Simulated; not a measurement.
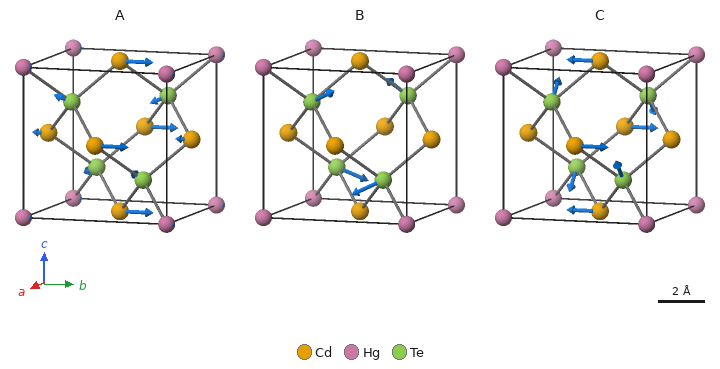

Modes of crystalline Cd3HgTe4 (a generated structure), space group P-43m (No. 215), at the zone centre (one member of each degenerate set). Displacements are drawn as blue arrows; their common scale and sign are arbitrary. Style: ball-and-stick. Shown: the cell of the calculation, slightly off an axis.

Method: DFT PBE, scalar-relativistic, plane waves, PAW.

Frequencies are those without the non-analytic (LO–TO) term.

### Which are infrared-active and which Raman-active?

A is T₂, infrared- and Raman-active by symmetry (125 cm⁻¹). B is E, Raman-active by symmetry (120 cm⁻¹). C is T₁, silent by symmetry (neither infrared- nor Raman-active) (135 cm⁻¹).

Time and hardware: the PBE phonon run behind this needed 4.5 min of wall time on 4 threads of AMD EPYC 9R45 (Zen 5), with a peak memory of 5.7 GiB. The host was shared, and the program was a development build.
